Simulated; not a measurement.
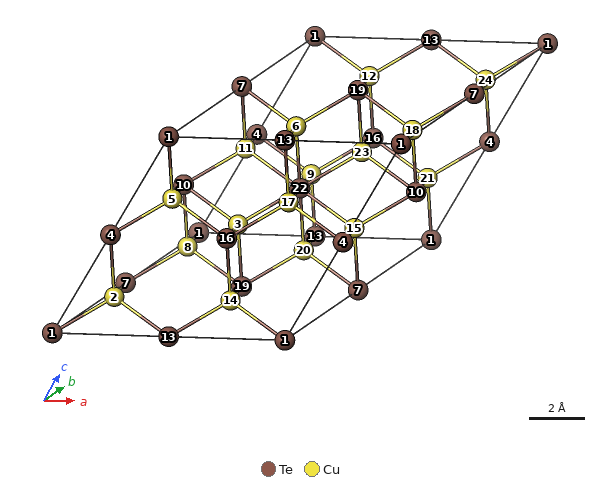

*The structure as given in the input (ball-and-stick view of the cell of the calculation, seen at an oblique angle; atoms are numbered from 1 in the order of the input). An atom can appear more than once, as a periodic image.*

Run report: Cu2Te, molecular dynamics (part 1 of 2)

- system: Cu2Te (Fm-3m, 24 atoms in the cell)
- method: DFT, r2SCAN, plane waves, PAW

The structure was built on a prototype by a generator. The run did not end well. The geometry comes from this level: r2SCAN. It belongs to a series of runs on one base structure; here: NVT, Nosé–Hoover thermostat at 100 K. Figures and captions count atoms from 1; the log counts them from 0 in places.

## Input
```yaml
crystal:
  lattice:
    - [0.0, 6.1191461487, 6.1191461487]
    - [6.1191461487, 0.0, 6.1191461487]
    - [6.1191461487, 6.1191461487, 0.0]
  atoms:
    - { symbol: Te, position: [0.0, 0.0, 0.0] }
    - { symbol: Cu, position: [0.125, 0.125, 0.125] }
    - { symbol: Cu, position: [0.375, 0.375, 0.375] }
    - { symbol: Te, position: [0.0, 0.0, 0.5] }
    - { symbol: Cu, position: [0.125, 0.125, 0.625] }
    - { symbol: Cu, position: [0.375, 0.375, 0.875] }
    - { symbol: Te, position: [0.0, 0.5, 0.0] }
    - { symbol: Cu, position: [0.125, 0.625, 0.125] }
    - { symbol: Cu, position: [0.375, 0.875, 0.375] }
    - { symbol: Te, position: [0.0, 0.5, 0.5] }
    - { symbol: Cu, position: [0.125, 0.625, 0.625] }
    - { symbol: Cu, position: [0.375, 0.875, 0.875] }
    - { symbol: Te, position: [0.5, 0.0, 0.0] }
    - { symbol: Cu, position: [0.625, 0.125, 0.125] }
    - { symbol: Cu, position: [0.875, 0.375, 0.375] }
    - { symbol: Te, position: [0.5, 0.0, 0.5] }
    - { symbol: Cu, position: [0.625, 0.125, 0.625] }
    - { symbol: Cu, position: [0.875, 0.375, 0.875] }
    - { symbol: Te, position: [0.5, 0.5, 0.0] }
    - { symbol: Cu, position: [0.625, 0.625, 0.125] }
    - { symbol: Cu, position: [0.875, 0.875, 0.375] }
    - { symbol: Te, position: [0.5, 0.5, 0.5] }
    - { symbol: Cu, position: [0.625, 0.625, 0.625] }
    - { symbol: Cu, position: [0.875, 0.875, 0.875] }
kpoints:
  mp_grid: { grid: [2, 2, 2] }
hamiltonian:
  xc: r2scan
scf:
  occupations: { method: fermi_dirac, width: 0.02 }
md:
  ensemble: nvt_nose_hoover
  temperature: 100
  timestep: 2.0
  n_steps: 30
  initial_velocities: maxwell_boltzmann
  seed: 4404
```

Machine: 4 threads of Arm Neoverse V1, 24 GiB of memory available, shared host.

Launch command:
```bash
dft run input.yaml --threads 4 --pin off --max-ram 3686MiB --backend cpu --events-out ev --progress --plain --runs-dir out
```

## What the program printed
```
Warning: md: disabling space-group detection — thermal motion breaks the input geometry's symmetry, so no spatial operation reduces the k-mesh or symmetrises the density; time reversal is kept, so that k and −k are solved as one point where they differ and the mesh holds both, and exact exchange and, on two spinor components, a DFT+U term hold to it where the run has them: on two components no moment then forms, and a state that bears one, which a typed moment (crystal.atoms[].spin; refused beside efield: under a hybrid functional) reaches, can lie lower, under hf by electronvolts; crystal.symmetry.detect: false (a key that needs symmetry detection or time reversal refuses this as the deck is read) with time_reversal: false beside it drops time reversal too
Engine: dft, aarch64-unknown-linux-gnu
Pseudopotentials: kind: paw
Pseudopotential: Te, paw, valence charge 16, recommended cutoff 500 eV (meta_gga), Te.paw
Pseudopotential: Cu, paw, valence charge 19, recommended cutoff 500 eV (meta_gga), Cu.paw
Functional definition: r2SCAN
  parameter k0 = 0.174
  parameter k1 = 0.065
  parameter a1 = 4.9479
  exchange = r2scan_x(k0 = k0, k1 = k1, a1 = a1)
  correlation = r2scan_c
Crystal: 24 atoms, lattice volume = 458.250 Å³
Basis set: ecut = 500 eV, 11575 PW (Γ), exchange–correlation on 256×256×256 points (64 copies of the dense FFT grid, shifted against one another)
Bands: 260, of which v1, the nominal top of the filled ones, is band 216 counted from 1 (215 counted from 0)
Symmetry: 1 space group operations
k-points: 8
Non-local potential: Te, projectors of the file, l = 0: 2, l = 1: 2, l = 2: 2, l = 3: 2
Non-local potential: Cu, projectors of the file, l = 0: 3, l = 1: 2, l = 2: 3, l = 3: 1
PAW form: soft (Blöchl's): semilocal exchange-correlation on the pseudo side does not see the compensation charge
PAW frozen core: Te, regenerated for the run's functional (the file was generated under x = pbe(κ = 0.804, μ = 0.2195149727645171), c = pbe(β = 0.06672455060314922))
PAW frozen core: Cu, regenerated for the run's functional (the file was generated under x = pbe(κ = 0.804, μ = 0.2195149727645171), c = pbe(β = 0.06672455060314922))
PAW one-centre angular grid: Te, 590 points (default); XC on 160 Gauss nodes
PAW one-centre angular grid: Cu, 590 points (default); XC on 160 Gauss nodes
Initial density: superposition of atomic densities (neutral atoms: chi_scale 0, normalization atom), corrected by the library's trained network
Initial wavefunctions: pseudopotential atomic-orbital guess
Functional: x = r2scan, c = r2scan; τ floored in thin density (d = 2e-4 eV/Å³)
SCF iter   1: F=—  HF=-162055.262683 eV  |F-HF|=—  |Δ(HF+E_count)|=         —  Δρ=3.52e-2  dr2=3.19e0  dr2_τ=1.56e-2  ethr=1.77e-3  ⟨swp⟩=5.8  Hψ=7775  notcnv=0  defer=56
preconditioner: auto → Resta (q_TF=auto, 2.702 Å⁻¹)  ε∞=9.0  [insulator: Δε(μ)=0.375 eV  Ē_g=9.182 eV  σ=0.020 eV  W_gap=1.00  n_scr=168 (ndim 8)  ℏωp=26.0 eV  f_vac=0.082  D(μ)=0.01/eV (n_scr^D=0)  ε∞_Penn≈9.0]
SCF iter   2: F=—  HF=-162055.128678 eV  |F-HF|=—  |Δ(HF+E_count)|=   1.34e-1  Δρ=1.51e-2  dr2=5.32e-1  dr2_τ=3.01e-2  ethr=7.38e-4  ⟨swp⟩=2.1  Hψ=3449  notcnv=0  defer=282
SCF iter   3: F=—  HF=-162054.846026 eV  |F-HF|=—  |Δ(HF+E_count)|=   2.83e-1  Δρ=8.34e-3  dr2=2.07e-1  dr2_τ=1.69e-3  ethr=1.23e-4  ⟨swp⟩=2.0  Hψ=3595  notcnv=0  defer=202
automatic band count: iteration 3 solves 250 bands in place of 260: the levels show a gap, and the empty bands left out lie too high to hold charge; the band table lists the bands solved (type scf.n_extra_bands for more)
SCF iter   4: F=—  HF=-162054.812752 eV  |F-HF|=—  |Δ(HF+E_count)|=   3.33e-2  Δρ=1.06e-3  dr2=5.72e-3  dr2_τ=2.45e-4  ethr=4.79e-5  ⟨swp⟩=2.4  Hψ=2959  notcnv=0  defer=202
SCF iter   5: F=—  HF=-162054.816962 eV  |F-HF|=—  |Δ(HF+E_count)|=   4.21e-3  Δρ=8.68e-4  dr2=2.84e-3  dr2_τ=2.50e-5  ethr=1.32e-6  ⟨swp⟩=2.0  Hψ=2761  notcnv=0  defer=202
SCF iter   6: F=—  HF=-162054.816908 eV  |F-HF|=—  |Δ(HF+E_count)|=   5.40e-5  Δρ=2.33e-4  dr2=1.75e-4  dr2_τ=1.06e-6  ethr=6.58e-7  ⟨swp⟩=2.0  Hψ=2694  notcnv=0  defer=202
SCF iter   7: F=—  HF=-162054.816902 eV  |F-HF|=—  |Δ(HF+E_count)|=   6.68e-6  Δρ=3.03e-4  dr2=2.82e-4  dr2_τ=1.47e-6  ethr=4.06e-8  ⟨swp⟩=2.0  Hψ=3526  notcnv=0  defer=202
SCF iter   8: F=—  HF=-162054.816839 eV  |F-HF|=—  |Δ(HF+E_count)|=   6.28e-5  Δρ=3.08e-5  dr2=6.51e-6  dr2_τ=4.37e-8  ethr=4.06e-8  ⟨swp⟩=2.0  Hψ=3526  notcnv=0  defer=202
SCF iter   9: F=—  HF=-162054.817492 eV  |F-HF|=—  |Δ(HF+E_count)|=   6.54e-4  Δρ=2.21e-5  dr2=1.86e-6  dr2_τ=1.29e-8  ethr=1.51e-9  ⟨swp⟩=2.0  Hψ=2890  notcnv=0  defer=202
SCF iter  10: F=—  HF=-162054.817493 eV  |F-HF|=—  |Δ(HF+E_count)|=   4.32e-7  Δρ=3.30e-5  dr2=3.07e-6  dr2_τ=1.95e-8  ethr=4.31e-10  ⟨swp⟩=2.0  Hψ=3526  notcnv=0  defer=202
SCF iter  11: F=—  HF=-162054.817492 eV  |F-HF|=—  |Δ(HF+E_count)|=   6.69e-7  Δρ=1.20e-5  dr2=3.91e-7  dr2_τ=5.25e-9  ethr=4.31e-10  ⟨swp⟩=2.0  Hψ=2572  notcnv=0  defer=202
SCF iter  12: F=-162054.817492 eV  HF=-162054.817492 eV  |F-HF|=6.32e-9  |Δ(HF+E_count)|=   6.49e-8  Δρ=2.47e-6  dr2=1.95e-8  dr2_τ=3.39e-10  ethr=5.56e-12  ⟨swp⟩=3.0  Hψ=6661  notcnv=0
SCF 1 converged in 12 iterations: F = -162054.817492 eV  dr2 = 1.95e-8
  greatest PAW one-centre occupation: 1.000 electrons in one spin orbital (limit 2), on the Cu atom at site 17 (counted from 0), in its partial waves of l = 0
md step     0: t =     0.00 fs  T =   100.0 K  F+E_penalty+E_count = -162054.81749214 eV  E_kin = 0.297298 eV  conserved = -162054.52019414 eV  (12 SCF iters)
Initial density: handed on by an earlier stage of this run
Initial wavefunctions: those handed on with the density
iter 1 solved again at ethr=1.28e-7 eV; its pass at ethr=3.10e-3 eV (dr2=5.53e-4 eV) is discarded
SCF iter   1: F=—  HF=-162054.805546 eV  |F-HF|=—  |Δ(HF+E_count)|=         —  Δρ=3.53e-4  dr2=6.87e-4  dr2_τ=1.62e-2  ethr=1.28e-7  ⟨swp⟩=3.0  Hψ=9351  notcnv=0
automatic band count: iteration 1 solves 250 bands in place of 260: the levels show a gap, and the empty bands left out lie too high to hold charge; the band table lists the bands solved (type scf.n_extra_bands for more)
preconditioner: auto → Resta (q_TF=auto, 2.702 Å⁻¹)  ε∞=11.6  [insulator: Δε(μ)=0.275 eV  Ē_g=7.989 eV  σ=0.020 eV  W_gap=1.00  n_scr=168 (ndim 8)  ℏωp=26.0 eV  f_vac=0.084  D(μ)=0.09/eV (n_scr^D=0)  ε∞_Penn≈11.6]
SCF iter   2: F=—  HF=-162054.816800 eV  |F-HF|=—  |Δ(HF+E_count)|=   1.13e-2  Δρ=1.39e-4  dr2=6.68e-5  dr2_τ=1.16e-5  ethr=1.28e-7  ⟨swp⟩=3.0  Hψ=4212  notcnv=0
SCF iter   3: F=—  HF=-162054.816777 eV  |F-HF|=—  |Δ(HF+E_count)|=   2.32e-5  Δρ=9.80e-5  dr2=3.39e-5  dr2_τ=6.16e-7  ethr=1.55e-8  ⟨swp⟩=2.0  Hψ=3402  notcnv=0
SCF iter   4: F=—  HF=-162054.817159 eV  |F-HF|=—  |Δ(HF+E_count)|=   3.82e-4  Δρ=1.14e-4  dr2=4.05e-5  dr2_τ=3.64e-7  ethr=7.85e-9  ⟨swp⟩=2.0  Hψ=3728  notcnv=0
SCF iter   5: F=—  HF=-162054.817154 eV  |F-HF|=—  |Δ(HF+E_count)|=   5.51e-6  Δρ=1.23e-5  dr2=8.31e-7  dr2_τ=2.85e-8  ethr=7.85e-9  ⟨swp⟩=2.0  Hψ=2737  notcnv=0
SCF iter   6: F=—  HF=-162054.817154 eV  |F-HF|=—  |Δ(HF+E_count)|=   5.87e-7  Δρ=2.15e-5  dr2=1.34e-6  dr2_τ=9.62e-9  ethr=1.92e-10  ⟨swp⟩=2.0  Hψ=3717  notcnv=0
SCF iter   7: F=—  HF=-162054.817154 eV  |F-HF|=—  |Δ(HF+E_count)|=   3.15e-7  Δρ=3.92e-6  dr2=6.52e-8  dr2_τ=6.96e-10  ethr=1.92e-10  ⟨swp⟩=2.0  Hψ=3728  notcnv=0
SCF iter   8: F=-162054.817154 eV  HF=-162054.817154 eV  |F-HF|=9.84e-9  |Δ(HF+E_count)|=   1.22e-8  Δρ=2.01e-6  dr2=1.80e-8  dr2_τ=1.34e-10  ethr=5.56e-12  ⟨swp⟩=4.1  Hψ=6332  notcnv=0
SCF 2 converged in 8 iterations: F = -162054.817154 eV  dr2 = 1.80e-8
  greatest PAW one-centre occupation: 1.000 electrons in one spin orbital (limit 2), on the Cu atom at site 10 (counted from 0), in its partial waves of l = 0
md step     1: t =     2.00 fs  T =    99.9 K  F+E_penalty+E_count = -162054.81715417 eV  E_kin = 0.296960 eV  conserved = -162054.52019420 eV  (8 SCF iters)
[... from here on the SCF iterations and repeated set-up lines of each step are left out, up to the last step ...]
SCF 3 converged in 8 iterations: F = -162054.816145 eV  dr2 = 2.14e-8
md step     2: t =     4.00 fs  T =    99.5 K  F+E_penalty+E_count = -162054.81614467 eV  E_kin = 0.295951 eV  conserved = -162054.52019430 eV  (8 SCF iters)
SCF 4 converged in 9 iterations: F = -162054.814475 eV  dr2 = 2.18e-8
md step     3: t =     6.00 fs  T =    99.0 K  F+E_penalty+E_count = -162054.81447452 eV  E_kin = 0.294283 eV  conserved = -162054.52019388 eV  (9 SCF iters)
SCF 5 converged in 9 iterations: F = -162054.812160 eV  dr2 = 1.65e-8
md step     4: t =     8.00 fs  T =    98.2 K  F+E_penalty+E_count = -162054.81216026 eV  E_kin = 0.291973 eV  conserved = -162054.52019301 eV  (9 SCF iters)
SCF 6 converged in 3 iterations: F = -162054.809224 eV  dr2 = 1.06e-8
md step     5: t =    10.00 fs  T =    97.2 K  F+E_penalty+E_count = -162054.80922401 eV  E_kin = 0.289046 eV  conserved = -162054.52019175 eV  (3 SCF iters)
SCF 7 converged in 3 iterations: F = -162054.805693 eV  dr2 = 1.14e-8
md step     6: t =    12.00 fs  T =    96.0 K  F+E_penalty+E_count = -162054.80569345 eV  E_kin = 0.285532 eV  conserved = -162054.52018991 eV  (3 SCF iters)
SCF 8 converged in 3 iterations: F = -162054.801602 eV  dr2 = 2.09e-8
md step     7: t =    14.00 fs  T =    94.7 K  F+E_penalty+E_count = -162054.80160178 eV  E_kin = 0.281466 eV  conserved = -162054.52018762 eV  (3 SCF iters)
SCF 9 converged in 2 iterations: F = -162054.796988 eV  dr2 = 1.23e-8
md step     8: t =    16.00 fs  T =    93.1 K  F+E_penalty+E_count = -162054.79698769 eV  E_kin = 0.276890 eV  conserved = -162054.52018498 eV  (2 SCF iters)
SCF 10 converged in 2 iterations: F = -162054.791895 eV  dr2 = 1.98e-8
md step     9: t =    18.00 fs  T =    91.4 K  F+E_penalty+E_count = -162054.79189519 eV  E_kin = 0.271850 eV  conserved = -162054.52018175 eV  (2 SCF iters)
SCF 11 converged in 9 iterations: F = -162054.786374 eV  dr2 = 1.90e-8
md step    10: t =    20.00 fs  T =    89.6 K  F+E_penalty+E_count = -162054.78637354 eV  E_kin = 0.266399 eV  conserved = -162054.52017840 eV  (9 SCF iters)
SCF iter   1: F=—  HF=-162054.780477 eV  |F-HF|=—  |Δ(HF+E_count)|=         —  Δρ=1.23e-5  dr2=5.38e-7  dr2_τ=1.06e-7  ethr=4.84e-10  ⟨swp⟩=4.0  Hψ=5854  notcnv=0  defer=202
automatic band count: iteration 1 solves 250 bands in place of 260: the levels show a gap, and the empty bands left out lie too high to hold charge; the band table lists the bands solved (type scf.n_extra_bands for more)
preconditioner: auto → Resta (q_TF=auto, 2.702 Å⁻¹)  ε∞=11.5  [insulator: Δε(μ)=0.279 eV  Ē_g=7.993 eV  σ=0.020 eV  W_gap=1.00  n_scr=168 (ndim 8)  ℏωp=26.0 eV  f_vac=0.084  D(μ)=0.06/eV (n_scr^D=0)  ε∞_Penn≈11.5]
SCF iter   2: F=—  HF=-162054.780477 eV  |F-HF|=—  |Δ(HF+E_count)|=   8.52e-8  Δρ=8.02e-6  dr2=2.12e-7  dr2_τ=2.60e-9  ethr=1.25e-10  ⟨swp⟩=2.0  Hψ=4016  notcnv=0  defer=202
SCF iter   3: F=—  HF=-162054.780477 eV  |F-HF|=—  |Δ(HF+E_count)|=   2.73e-8  Δρ=2.72e-6  dr2=5.40e-8  dr2_τ=4.44e-10  ethr=4.90e-11  ⟨swp⟩=2.0  Hψ=3086  notcnv=0  defer=202
SCF iter   4: F=—  HF=-162054.780477 eV  |F-HF|=—  |Δ(HF+E_count)|=   1.53e-8  Δρ=2.96e-6  dr2=3.46e-8  dr2_τ=2.15e-10  ethr=5.56e-12  ⟨swp⟩=4.0  Hψ=6259  notcnv=0
SCF iter   5: F=-162054.780477 eV  HF=-162054.780477 eV  |F-HF|=3.78e-10  |Δ(HF+E_count)|=   4.60e-9  Δρ=1.14e-6  dr2=4.57e-9  dr2_τ=5.23e-11  ethr=5.56e-12  ⟨swp⟩=4.0  Hψ=6184  notcnv=0
SCF 12 converged in 5 iterations: F = -162054.780477 eV  dr2 = 4.57e-9
md step    11: t =    22.00 fs  T =    87.7 K  F+E_penalty+E_count = -162054.78047706 eV  E_kin = 0.260594 eV  conserved = -162054.52017478 eV  (5 SCF iters)
SCF iter   1: F=—  HF=-162054.774265 eV  |F-HF|=—  |Δ(HF+E_count)|=         —  Δρ=1.18e-5  dr2=3.96e-7  dr2_τ=1.08e-7  ethr=1.25e-9  ⟨swp⟩=3.2  Hψ=2717  notcnv=0  defer=202
```

Run time: the r2SCAN dynamics run behind this (24 atoms in its input) was stopped at its time limit after 7.6 min of wall time on 4 threads of Arm Neoverse V1. The machine was shared, and the program was a development build.
